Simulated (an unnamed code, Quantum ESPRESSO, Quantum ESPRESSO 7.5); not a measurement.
# Gate doping of H-CC-Cl chair, 1 layer

How rigid are the bands of H-CC-Cl chair, 1 layer under field-effect doping?

Program: Quantum ESPRESSO 7.5. Level of theory: plane-wave DFT, PBE, GBRV ultrasoft pseudopotentials (geometry by the unnamed code with PAW datasets; geometry under PBE). Results are calculated unless marked as measured.

### Step 1. Starting point

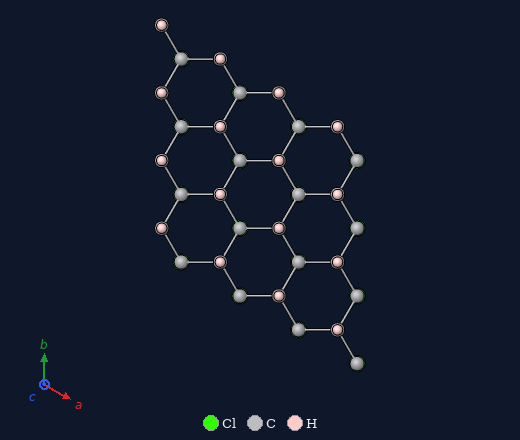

The starting structure, seen from above (chlorine green, carbon light grey, hydrogen pink). 4×4×1 cells are drawn.

The cell holds 4 atoms: 1 Cl, 2 C and 1 H. Cell: a = 2.508 Å, b = 2.508 Å, c = 25.357 Å, α = 90.0°, β = 90.0°, γ = 120.0°. Vacuum lies along c.

This sheet is a model structure: its symmetry is held, and its stability is not tested here.

### Step 2. Geometry from the unnamed code

The geometry comes first, from a plane-wave PAW code, so that the later runs on this slab share one structure.

Input file input.yaml:

```yaml
crystal:
  lattice:
    - [2.508, 0.0, 0.0]
    - [-1.254, 2.1719917127, 0.0]
    - [0.0, 0.0, 25.3566666667]
  atoms:
    - { symbol: Cl, position: [0.6666666667, 0.3333333333, 0.4338109636] }
    - { symbol: C, position: [0.6666666667, 0.3333333333, 0.504009465] }
    - { symbol: C, position: [0.3333333333, 0.6666666667, 0.5239910609] }
    - { symbol: H, position: [0.3333333333, 0.6666666667, 0.5661890364] }
kpoints:
  mp_grid: { grid: [12, 12, 1] }
hamiltonian:
  xc: pbe
scf:
  occupations: { method: fermi_dirac, width: 0.05 }
  convergence: { dr2_threshold: 1.0e-08 }
efield:
  axis: 3
  dipole_correction: true
  ramp_position: 0.97
  ramp_width: 0.04
relax:
  f_tol: 0.01
  cell: { fix: [c, alpha, beta] }
output:
  write_potential: true
  write_density: true
  volumetric_format: npy
```

Command:

```
$ dft run input.yaml --threads 4 --pin off --max-ram 8192MiB --backend cpu --events-out ev --progress --plain --runs-dir out
```

Numbers of over 12 decimals in the logs are rounded to 6 here.

The program printed:

```text
Warning: relax.cell: scf.convergence.dr2_threshold = 1e-8 eV is looser than the 4e-10 eV advised for a relaxation that steers and ends on the stress (1e-10 eV for each atom of the cell: 4). What an SCF threshold leaves in a stress goes as its square root, and in the free energy as the threshold itself, and one threshold admits the most on a small cell: [figures from the program's tests cut] Set scf.convergence.dr2_threshold to 4e-10 eV or tighter. The threshold is an SCF's pass mark: one that does not reach it within its budget of iterations ends unconverged, or closes short of it on a stop that the run arms, and scf.convergence.dr2_threshold's page says what that costs each kind of run
Engine: dft, aarch64-unknown-linux-gnu
Pseudopotentials: kind: paw
Pseudopotential: Cl, paw, valence charge 7, recommended cutoff 420 eV (normal), Cl.paw
Pseudopotential: C, paw, valence charge 4, recommended cutoff 420 eV (normal), C.paw
Pseudopotential: H, paw, valence charge 1, recommended cutoff 420 eV (normal), H.paw
Functional definition: PBE
  parameter kappa = 0.804
  parameter beta = 0.066725
  exchange = pbe_x(kappa = kappa, mu = beta*pi^2/3)
  correlation = pbe_c(beta = beta)
Crystal: 4 atoms, lattice volume = 138.127 Å³
Basis set: ecut = 420 eV, 2695 PW (Γ), exchange–correlation on 36×36×360 points (8 copies of the dense FFT grid, shifted against one another)
Bands: 12, of which v1, the nominal top of the filled ones, is band 8 counted from 1 (7 counted from 0)
Symmetry: 6 space group operations
Space group: P3m1 (ITA 156), of the structure as read, at distance tolerance 5.2e-5 Å
k-points: 19 of 144 (time reversal used)
Non-local potential: Cl, projectors of the file, l = 0: 2, l = 1: 2, l = 2: 2
Non-local potential: C, projectors of the file, l = 0: 2, l = 1: 2, l = 2: 1
Non-local potential: H, projectors of the file, l = 0: 2, l = 1: 1
PAW form: soft (Blöchl's): semilocal exchange-correlation on the pseudo side does not see the compensation charge
PAW one-centre angular grid: Cl, 110 points (default); XC on 64 Gauss nodes
PAW one-centre angular grid: C, 110 points (default); XC on 64 Gauss nodes
PAW one-centre angular grid: H, 110 points (default); XC on 64 Gauss nodes
Initial density: superposition of atomic densities (neutral atoms: chi_scale 0, normalization atom), corrected by the library's trained network
Initial wavefunctions: pseudopotential atomic-orbital guess
Functional: x = pbe(κ = 0.804, μ = 0.219515), c = pbe(β = 0.066725)
SCF iter   1: F=—  HF=-1594.598037 eV  |F-HF|=—  |Δ(HF+E_count)|=         —  Δρ=1.12e-2  dr2=4.65e-1  ethr=1.77e-3  p=0.082 e·Å  D=1.07e-1 V/Å  ΔV_dip=-2.72 eV  dr2_dipole=1.24e-1  V_vac-E_F(+/−)=0.90/3.62 eV  ⟨swp⟩=8.7  Hψ=1907  notcnv=0
efield: sawtooth ramp at fractional position 0.9700 (set: `efield.ramp_position`, or a place that a band, a saddle search or an elastic batch's reference lends), width 0.0400; the density the first Hamiltonian is built on has a dipole p = 0.082 e·Å; the dipole correction subtracts the counter field D = 1.07e-1 V/Å, which shifts the + side's vacuum level by -2.72 eV against the − side's; the planar-averaged density in the ramp window peaks in size at 3.8e-6 e/Å³
preconditioner: auto → LDOS  [insulator: Δε(μ)=0.188 eV  Ē_g=13.833 eV  σ=0.050 eV  W_gap=0.60  n_scr=14 (ndim 8)  ℏωp=12.6 eV  f_vac=0.728  D(μ)=1.10/eV (n_scr^D=8)  ε∞_Penn≈1.8  β→1.0]
SCF iter   2: F=—  HF=-1594.495331 eV  |F-HF|=—  |Δ(HF+E_count)|=   1.03e-1  Δρ=5.45e-3  dr2=9.63e-2  ethr=1.77e-3  p=0.040 e·Å  D=5.30e-2 V/Å  ΔV_dip=-1.34 eV  dr2_dipole=2.00e-3  V_vac-E_F(+/−)=1.40/2.74 eV  ⟨swp⟩=2.6  Hψ=573  notcnv=0
SCF iter   3: F=—  HF=-1594.488813 eV  |F-HF|=—  |Δ(HF+E_count)|=   6.52e-3  Δρ=3.77e-3  dr2=7.56e-2  ethr=6.02e-4  p=0.038 e·Å  D=5.04e-2 V/Å  ΔV_dip=-1.28 eV  dr2_dipole=2.28e-2  V_vac-E_F(+/−)=1.63/2.91 eV  ⟨swp⟩=3.3  Hψ=476  notcnv=0
SCF iter   4: F=—  HF=-1594.477298 eV  |F-HF|=—  |Δ(HF+E_count)|=   1.15e-2  Δρ=9.42e-4  dr2=1.98e-2  ethr=4.72e-4  p=0.027 e·Å  D=3.51e-2 V/Å  ΔV_dip=-0.89 eV  dr2_dipole=6.00e-3  V_vac-E_F(+/−)=1.79/2.68 eV  ⟨swp⟩=3.3  Hψ=499  notcnv=0
SCF iter   5: F=—  HF=-1594.476042 eV  |F-HF|=—  |Δ(HF+E_count)|=   1.26e-3  Δρ=6.60e-4  dr2=4.99e-3  ethr=1.23e-4  p=0.017 e·Å  D=2.22e-2 V/Å  ΔV_dip=-0.56 eV  dr2_dipole=1.35e-3  V_vac-E_F(+/−)=2.03/2.59 eV  ⟨swp⟩=2.7  Hψ=344  notcnv=0
SCF iter   6: F=—  HF=-1594.475656 eV  |F-HF|=—  |Δ(HF+E_count)|=   3.86e-4  Δρ=3.10e-4  dr2=4.24e-4  ethr=3.12e-5  p=0.010 e·Å  D=1.32e-2 V/Å  ΔV_dip=-0.33 eV  dr2_dipole=3.82e-5  V_vac-E_F(+/−)=2.25/2.58 eV  ⟨swp⟩=2.3  Hψ=316  notcnv=0
SCF iter   7: F=—  HF=-1594.475618 eV  |F-HF|=—  |Δ(HF+E_count)|=   3.84e-5  Δρ=1.29e-4  dr2=3.96e-5  ethr=2.65e-6  p=0.009 e·Å  D=1.20e-2 V/Å  ΔV_dip=-0.30 eV  dr2_dipole=9.66e-8  V_vac-E_F(+/−)=2.30/2.60 eV  ⟨swp⟩=2.3  Hψ=437  notcnv=0
SCF iter   8: F=—  HF=-1594.475628 eV  |F-HF|=—  |Δ(HF+E_count)|=   1.02e-5  Δρ=4.21e-5  dr2=9.40e-6  ethr=2.47e-7  p=0.009 e·Å  D=1.19e-2 V/Å  ΔV_dip=-0.30 eV  dr2_dipole=8.10e-7  V_vac-E_F(+/−)=2.31/2.61 eV  ⟨swp⟩=2.3  Hψ=390  notcnv=0
SCF iter   9: F=—  HF=-1594.475627 eV  |F-HF|=—  |Δ(HF+E_count)|=   1.32e-6  Δρ=1.06e-5  dr2=1.28e-6  ethr=5.87e-8  p=0.009 e·Å  D=1.19e-2 V/Å  ΔV_dip=-0.30 eV  dr2_dipole=1.48e-7  V_vac-E_F(+/−)=2.32/2.62 eV  ⟨swp⟩=2.5  Hψ=364  notcnv=0
SCF iter  10: F=—  HF=-1594.475627 eV  |F-HF|=—  |Δ(HF+E_count)|=   3.84e-7  Δρ=2.70e-6  dr2=4.93e-8  ethr=8.00e-9  p=0.009 e·Å  D=1.18e-2 V/Å  ΔV_dip=-0.30 eV  dr2_dipole=6.24e-9  V_vac-E_F(+/−)=2.33/2.63 eV  ⟨swp⟩=1.7  Hψ=269  notcnv=0
SCF iter  11: F=-1594.475627 eV  HF=-1594.475627 eV  |F-HF|=2.67e-9  |Δ(HF+E_count)|=   6.30e-8  Δρ=9.09e-7  dr2=6.75e-9  ethr=6.25e-11  p=0.009 e·Å  D=1.17e-2 V/Å  ΔV_dip=-0.30 eV  dr2_dipole=3.31e-9  V_vac-E_F(+/−)=2.33/2.63 eV  ⟨swp⟩=10.2  Hψ=1613  notcnv=0
SCF 1 converged in 11 iterations: F = -1594.475627 eV  dr2 = 6.75e-9
  greatest PAW one-centre occupation: 0.922 electrons in one spin orbital (limit 2), on the Cl atom at site 0 (counted from 0), in its partial waves of l = 0
relax step   1: F+E_penalty+E_count = -1594.47562738 eV  Δ(F+E_penalty+E_count) = +0.000e0 eV  max|allowed force component| = 2.496e0 eV/Å  Δτ_max = 0.0000 Å  P = +8.690 GPa  Ω = 138.127 Å³  fix = [c, alpha, beta]  reactions: c +1.388 GPa  (11 SCF iters, accepted)
Crystal: 4 atoms, lattice volume = 151.923 Å³
Basis set: ecut = 420 eV, 3043 PW (Γ), exchange–correlation on 36×36×360 points (8 copies of the dense FFT grid, shifted against one another)
[...]
relax step  12: F+E_penalty+E_count = -1595.49567402 eV  Δ(F+E_penalty+E_count) = -6.281e-4 eV  max|allowed force component| = 4.354e-3 eV/Å  Δτ_max = 0.0000 Å  P = +0.037 GPa  Ω = 167.099 Å³  fix = [c, alpha, beta]  reactions: c +0.010 GPa  stress off target by 5.03e-2 GPa on what of the cell is left free  SCF on the basis re-selected at this cell (its energy is not comparable with the rows above)  (7 SCF iters)
relax step  13: F+E_penalty+E_count = -1595.49561013 eV  Δ(F+E_penalty+E_count) = +6.389e-5 eV  max|allowed force component| = 8.821e-5 eV/Å  Δτ_max = 0.0002 Å  P = -0.000 GPa  Ω = 167.268 Å³  energy of the carried Pulay correction = -9.100e-5 eV  fix = [c, alpha, beta]  reactions: c -0.000 GPa  (6 SCF iters, accepted)
iter 1 solved again at ethr=2.17e-6 eV; its pass at ethr=3.10e-3 eV (dr2=3.47e-4 eV) is discarded
SCF iter   1: F=—  HF=-1595.495619 eV  |F-HF|=—  |Δ(HF+E_count)|=         —  Δρ=1.13e-5  dr2=2.37e-8  ethr=2.17e-6  p=0.075 e·Å  D=8.16e-2 V/Å  ΔV_dip=-2.07 eV  dr2_dipole=2.75e-9  V_vac-E_F(+/−)=1.18/3.25 eV  ⟨swp⟩=3.3  Hψ=2351  notcnv=0
efield: sawtooth ramp at fractional position 0.9700 (set: `efield.ramp_position`, or a place that a band, a saddle search or an elastic batch's reference lends), width 0.0400; the density the first Hamiltonian is built on has a dipole p = 0.075 e·Å; the dipole correction subtracts the counter field D = 8.16e-2 V/Å, which shifts the + side's vacuum level by -2.07 eV against the − side's; the planar-averaged density in the ramp window peaks in size at 2.2e-6 e/Å³
eigensolver tolerance schedule: the retry pair's looser diagonalisation over-reported the residual by 14646.34 of it (diagonalisation noise at an unbounded share of the residual, at the tolerance the schedule requests for it); recorded, not acted on — ethr = c·dr2/N_el stays at c = 1.0e-1
preconditioner: auto → none  [insulator: Δε(μ)=0.510 eV  Ē_g=12.858 eV  σ=0.050 eV  W_gap=0.99  n_scr=14 (ndim 8)  ℏωp=11.5 eV  f_vac=0.748  D(μ)=0.01/eV (n_scr^D=0)  ε∞_Penn≈1.8]
SCF iter   2: F=—  HF=-1595.495661 eV  |F-HF|=—  |Δ(HF+E_count)|=   4.15e-5  Δρ=5.62e-6  dr2=1.95e-8  ethr=1.48e-10  p=0.076 e·Å  D=8.17e-2 V/Å  ΔV_dip=-2.07 eV  dr2_dipole=3.25e-9  V_vac-E_F(+/−)=1.18/3.25 eV  ⟨swp⟩=4.1  Hψ=627  notcnv=0
iter 3 met the thresholds in force, and the SCF goes on: an eigenvalue changes by 37.26 meV, over its tolerance of 3.16 meV (output.eigenvalues, Limitations)
SCF iter   3: F=-1595.495684 eV  HF=-1595.495667 eV  |F-HF|=1.74e-5  |Δ(HF+E_count)|=   5.84e-6  Δρ=4.48e-6  dr2=9.03e-9  ethr=6.25e-11  p=0.075 e·Å  D=8.17e-2 V/Å  ΔV_dip=-2.07 eV  dr2_dipole=1.25e-9  V_vac-E_F(+/−)=1.18/3.25 eV  ⟨swp⟩=10.3  Hψ=1882  notcnv=0
iter 4 met the thresholds in force, and the SCF goes on: an eigenvalue changes by 29.98 meV, over its tolerance of 3.16 meV (output.eigenvalues, Limitations)
SCF iter   4: F=-1595.495684 eV  HF=-1595.495672 eV  |F-HF|=1.18e-5  |Δ(HF+E_count)|=   5.63e-6  Δρ=3.13e-6  dr2=1.21e-9  ethr=5.64e-11  p=0.075 e·Å  D=8.17e-2 V/Å  ΔV_dip=-2.07 eV  dr2_dipole=8.80e-11  V_vac-E_F(+/−)=1.18/3.25 eV  ⟨swp⟩=8.9  Hψ=1743  notcnv=0
Mixer restart at iter 4: flushing history
SCF iter   5: F=-1595.495684 eV  HF=-1595.495684 eV  |F-HF|=4.15e-9  |Δ(HF+E_count)|=   1.19e-5  Δρ=8.65e-7  dr2=6.83e-9  ethr=7.58e-12  p=0.075 e·Å  D=8.17e-2 V/Å  ΔV_dip=-2.07 eV  dr2_dipole=4.57e-10  V_vac-E_F(+/−)=1.18/3.25 eV  ⟨swp⟩=9.3  Hψ=1870  notcnv=0
SCF 14 converged in 5 iterations: F = -1595.495684 eV  dr2 = 6.83e-9
relax step  14: F+E_penalty+E_count = -1595.49568432 eV  Δ(F+E_penalty+E_count) = -7.419e-5 eV  max|allowed force component| = 1.054e-4 eV/Å  Δτ_max = 0.0000 Å  P = +0.000 GPa  Ω = 167.268 Å³  fix = [c, alpha, beta]  reactions: c -0.001 GPa  stress off target by 5.07e-4 GPa on what of the cell is left free  SCF on the basis re-selected at this cell (its energy is not comparable with the rows above)  (5 SCF iters)
basis re-selected at this cell: Δ(F+E_penalty+E_count) = -7.419e-5 eV, ΔP = +0.000 GPa vs the last step (what re-selecting the basis moved, of the pressure what is left beyond the Pulay correction that the steps carried, after the strain that the cell walked since its last selection, with what the two solves' SCF thresholds leave and, on support functions, any second-order correction that the steps lacked; it is no m [...]
WARN: The input density's exchange-correlation potential varies sharply where the density is thin. Do not read a vacuum level from v_tot or v_xc, or from such a field of the output density. On a cell that repeats whose density bears no net charge and no dipole along the vacuum's axis use v_es (v_loc + v_h of the components); under efield.dipole_correction with no amplitude use v_es + v_field, which holds any external [...]
SCF converged after 5 iterations
an eigenvalue changed by more than its tolerance at an iteration that met the thresholds in force, so the SCF went on 2 times, its first undamped step at iteration 4: the last check found none over its tolerance
Free energy (F): -1595.495684 eV
Harris-Foulkes:  -1595.495684 eV  (|F-HF|=4.15e-9)
Internal energy: -1595.495578 eV  (E = F + TS)
E sigma→0 (E₀):  -1595.495631 eV
Entropy (-TS):   -0.000107 eV (-0.027 meV/atom)
Fermi energy:    0.236723 eV
Dipole field:    D = 0.081687 V/Å  (p = 0.075510 e·Å, saw-weighted, corrected)
Work function:   Φ+ = 1.1803 eV   Φ− = 3.2516 eV
Levels:          The Fermi level and band energies are counted from a zero that moves with the ramp; work functions are not
--- Per-component energies (eV) ---
  E_band       = -146.793898
  E_kinetic    = 353.006989
  E_local      = -10701.128512  (includes V_loc(G=0)·N_el)
  E_nonlocal   = 82.673882
  E_hartree    = 5190.102985
  E_xc         = -211.696801
  E_vxc        = -252.172723  (∫ρ·V_xc dr)
  E_paw        = -857.344820  (= ΣΔE_a)
  E_vpaw       = -9.642805  (= ΣTr[D̂ρ^β])
  E_aug_tail   = -0.001273  (compensation charges beyond the density's cutoff)
  E_efield     = 0.003084  (sawtooth field / dipole correction)
  E_vefield    = 0.260909  (∫n·V_field dr)
  E_ewald      = 4548.888887
  E_smearing   = -0.000107  (= −TS)
  E_closure    = 0.000000  (closes the sum)
  Σ components = -1595.495684   (vs F -1595.495684, Δ=0.00e0)
--- Forces (eV/Å), atoms counted from 1 ---
  atom   1  Cl    -0.00000000    -0.00000000    -0.00012176
  atom   2  C      0.00000000     0.00000000     0.00008238
  atom   3  C      0.00000000    -0.00000000     0.00004295
  atom   4  H      0.00000000     0.00000000    -0.00006915
  max |Σ_I F_I| component: 6.56e-5 eV/Å
--- Stress (GPa, compression-positive) ---
        0.000507       0.000000       0.000000
        0.000000       0.000507       0.000000
        0.000000       0.000000      -0.000646
  P = ⅓ Tr σ = 0.0001 GPa (0.001 kbar)
--- Band table (eV; the first three rows and the last of 19) ---
  k-point 0: bands = [... 4 lower, -4.2793, -4.2793, -0.0346, -0.0346, 0.4692, 1.6043, 2.0606, 2.8342]
  k-point 1: bands = [... 4 lower, -4.9676, -4.5190, -0.6446, -0.1462, 0.6340, 1.7821, 2.2054, 2.9718]
  k-point 2: bands = [... 4 lower, -5.9785, -5.0849, -2.0136, -0.4586, 1.1176, 2.2210, 2.4823, 3.2151]
  k-point 18: bands = [... 4 lower, -8.0321, -6.6576, -5.3605, -4.8070, 3.6124, 4.6762, 6.4583, 7.7733]
--- Relaxed structure (11 steps of the walk, 10 accepted, 3 SCFs on fresh bases) ---
  F+E_penalty+E_count = -1595.49568432 eV   max|allowed force component| = 1.054e-4 eV/Å   (the final SCF, on the basis selected at the relaxed cell)
  cell:  # Å, volume = 167.2680 Å³
    - [2.759910, 0.0, 0]
    - [-1.379955, 2.390153, 0]
    - [0, 0, 25.3566666667]
  atoms:
    - { symbol: Cl, position: [0.666667, 0.333333, 0.434681] }
    - { symbol: C, position: [0.666667, 0.333333, 0.504222] }
    - { symbol: C, position: [0.333333, 0.666667, 0.522753] }
    - { symbol: H, position: [0.333333, 0.666667, 0.566344] }
```

It took 14 s on 4 threads of Arm Neoverse V2, shared host; peak memory 0.41 GiB.

The steps of the relaxation:

| step | energy less that of the first step (eV) | largest force component (eV/Å) | pressure (GPa) | volume (Å³) |
| --- | --- | --- | --- | --- |
| 1 | 0.0000 | 2.4961 | 8.69 | 138.13 |
| 2 | -0.7325 | 1.0666 | 3.96 | 151.92 |
| 3 | -0.9489 | 0.6938 | 0.64 | 161.85 |
| 4 | -0.9695 | 0.4273 | -0.18 | 165.64 |
| 5 | -0.9732 | 0.1068 | -0.03 | 166.03 |
| 6 | -0.9734 | 0.0254 | -0.03 | 166.02 |
| 7 | -0.9734 | 0.0034 | -0.04 | 166.00 |
| 8* | -1.0186 | 0.0212 | 0.25 | 166.00 |
| 9 | -1.0194 | 0.0098 | 0.08 | 166.90 |
| 10 | -1.0189 | 0.2077 | -0.02 | 167.30 |
| 11 | -1.0194 | 0.0044 | 0.04 | 167.10 |
| 12* | -1.0200 | 0.0044 | 0.04 | 167.10 |
| 13 | -1.0200 | 0.0001 | 0.00 | 167.27 |
| 14* | -1.0201 | 0.0001 | 0.00 | 167.27 |

Relaxation steps marked * repeat the geometry before them on a plane-wave basis chosen anew for their cell, so energy and pressure can jump there. Relaxation step 10 was tried and not accepted.

Forces are held to the 6 operations that the run works with; a distortion that breaks them can't arise in this run.

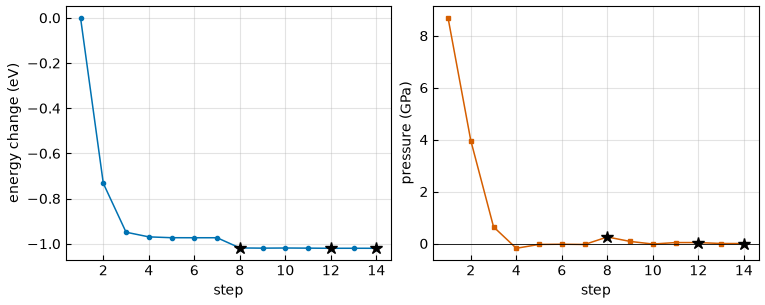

Energy and pressure along the relaxation. Stars mark steps on a basis chosen anew.

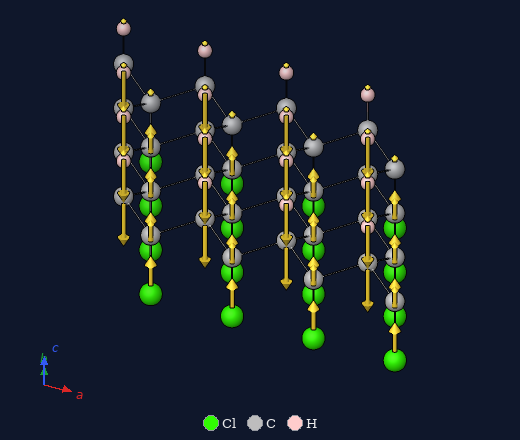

Displacements in the relaxation, exaggerated, measured against the changing cell; the longest in the cell stands for 0.03 Å. 4×4×1 cells are drawn.

| cell as run | before | after | change |
| --- | --- | --- | --- |
| a (Å) | 2.508 | 2.760 | +10.0 % |
| b (Å) | 2.508 | 2.760 | +10.0 % |

The atoms that moved most (Å, along periodic axes as changes of fractional coordinates times the final cell, across vacuum about the mean position):

| atom | dx | dy | dz | length |
| --- | --- | --- | --- | --- |
| C3 | 0.000 | 0.000 | -0.031 | 0.031 |
| Cl1 | 0.000 | 0.000 | 0.022 | 0.022 |
| C2 | 0.000 | 0.000 | 0.005 | 0.005 |

Final coordinates:

```cif
data_structure
_symmetry_space_group_name_H-M 'P 1'
_symmetry_Int_Tables_number 1
_cell_length_a 2.7599
_cell_length_b 2.7599
_cell_length_c 25.3567
_cell_angle_alpha 90.000
_cell_angle_beta 90.000
_cell_angle_gamma 120.000
_cell_volume 167.27
loop_
_atom_site_label
_atom_site_type_symbol
_atom_site_fract_x
_atom_site_fract_y
_atom_site_fract_z
_atom_site_occupancy
Cl1 Cl 0.66667 0.33333 0.43468 1
C2 C 0.66667 0.33333 0.50422 1
C3 C 0.33333 0.66667 0.52275 1
H4 H 0.33333 0.66667 0.56634 1
```

Read from the output:

```
free energy                                                      : -1595.4957 eV
energy at zero smearing                                          : -1595.4956 eV
Fermi energy                                                     : 0.2367 eV
gap by band count                                                : 0.5038 eV
symmetry operations                                              : 6
dipole along the normal                                          : 0.07551 e·Å
vacuum level at the upper face over a Fermi level inside the gap : 1.180 eV
vacuum level at the lower face over a Fermi level inside the gap : 3.252 eV
```

(Part 1 of 8 ends here.)

[Logs are printed without paths, hosts, clocks, repeated set-up lines and the standing remarks that a program may print on its own settings, such as how far it seeks lower states.]

[Hosts, paths, dates, database ids (printed as entryN), source tags and the programs' standing remarks are cut or masked in the printed files.]

[Maps of the electrostatic potential energy from the unnamed code leave out the sawtooth potential of an applied field or a dipole correction, so their vacuum need not be flat; planar profiles and work functions include it.]
